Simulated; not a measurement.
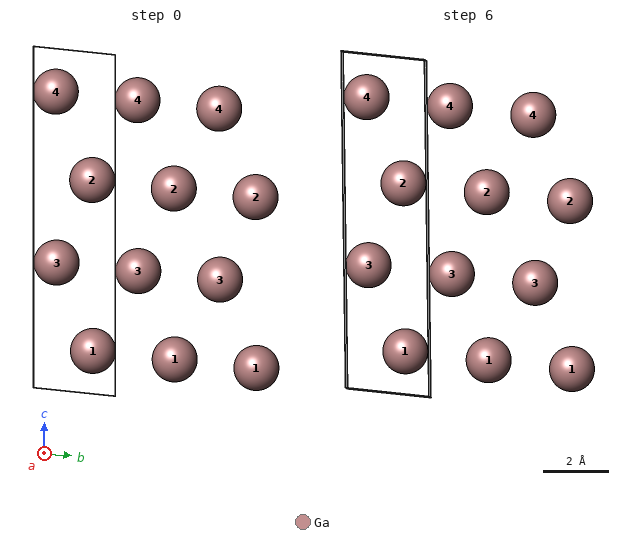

The structure of crystalline Ga (a generated structure, set up in P-1) (coarse preliminary run) before (left) and after (right) a relaxation, at one scale.

The picture is a spheres-only view of the cell of the calculation, repeated 1 × 3 × 1 with one cell outlined, seen along the a axis.

Computed with DFT PBE, scalar-relativistic, plane waves, PAW. Settings: plane-wave cutoff 420 eV; k-point mesh 8 × 6 × 2; occupations gaussian; smearing width 0.1 eV; no spin polarisation; cell and atoms relaxed; force threshold 0.04 eV/Å; at most 70 steps.

Q: Describe what moved and what it gained.

A: The largest moves relative to the cell, 0.023 Å, are those of Ga1 and Ga4. Ga1 goes roughly along [1 −3 1]. The drawn cell changes as follows: a 2.831 → 2.764 Å (−2.4 %), b 2.904 → 2.905 Å (0.0 %), c 10.632 → 10.501 Å (−1.2 %), α 94.5° → 95.1°, β 91.6° → 93.2°, γ 118.2° → 114.7°; the volume changes by −0.8 %. Near-neighbour distances that change, for instance: Ga1–Ga1 2.944 → 3.062 Å, Ga1–Ga1 (another image) 2.831 → 2.764 Å, Ga1–Ga3 2.859 → 2.810 Å, Ga2–Ga3 2.800 → 2.773 Å. Among the angles between lasting bonds that change: Ga4–Ga4–Ga4 61.8° → 65.3°, Ga4–Ga4–Ga4 118.2° → 114.7°. The space group stays P-1 (No. 2). After 4 accepted moves (6 points after the start) the energy has fallen by 15.7 meV per atom. The largest force component goes from 0.037 to 0.0024 eV/Å. The pressure goes from −0.27 to 0.03 GPa. The line search rejected the trial step at point 2 of the run, counted from 0. At 1 point the geometry stayed and the basis and grid were re-selected for the new cell (energy shift of 0.1 meV per atom at most each time). The run took 40 s on 1 thread of Arm Neoverse V2, with other jobs on the host, peak memory 0.38 GiB.
